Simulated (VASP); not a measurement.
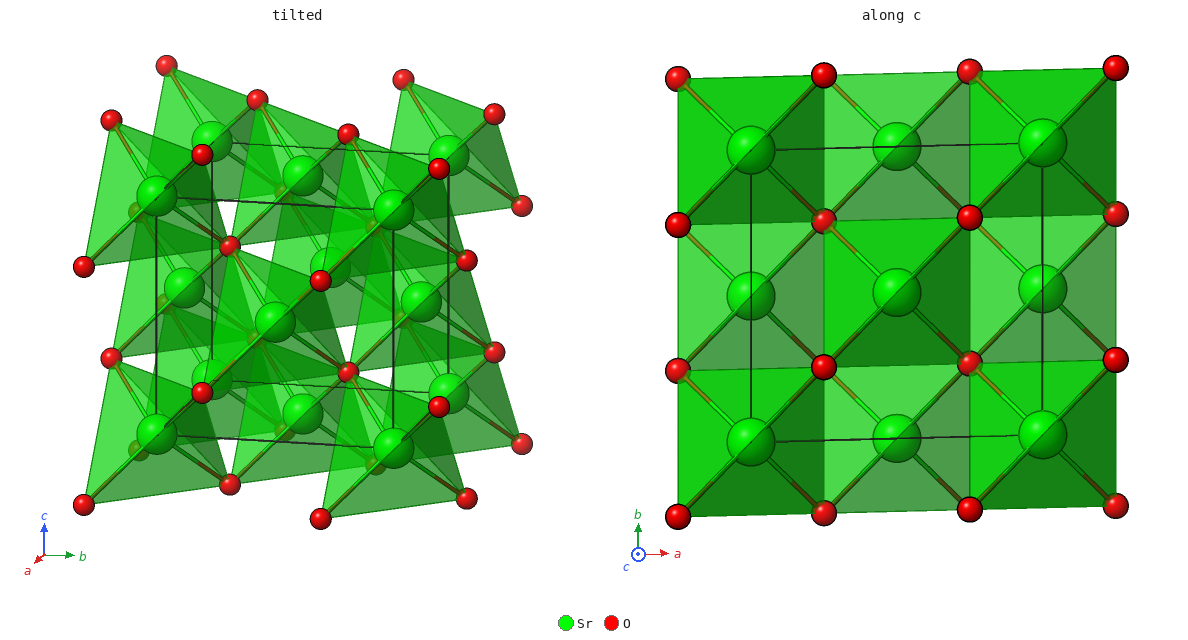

A polyhedral picture of a crystal structure, seen slightly off an axis and along the c axis. The edges of the drawn cell (a repeat of the simulation cell) are marked. Some atoms of the next cells are drawn as well.

SrO, a = 5.58 Å, b = 5.58 Å, c = 5.58 Å, α = 90.00°, β = 90.00°, γ = 88.57°.

Theory: VASP, DFT, PBE, plane waves, PAW. Numerical settings: a 520 eV plane-wave basis, k-points about 0.25 Å⁻¹ apart, Fermi-Dirac smearing of 0.02 eV.

Metal or not?

A semiconductor at this level, with a gap of 2.52 eV, indirect; the smallest direct gap is 3.33 eV.

Which way would the volume go on relaxing?

The computed pressure is 1.4 GPa (compressed: it would expand).

Its origin is a structure type filled with these elements by a generator (whether the compound takes this form wasn't checked). The cell was then strained or its atoms displaced on purpose. VASP was used for an electronic-structure calculation on it.

Timing: the PBE single point behind this (2 atoms in its input) took 29 s of wall time on one MPI rank of Intel Xeon 6975P-C. Command: `mpirun -np 1 vasp_std`. The host was shared with other jobs.
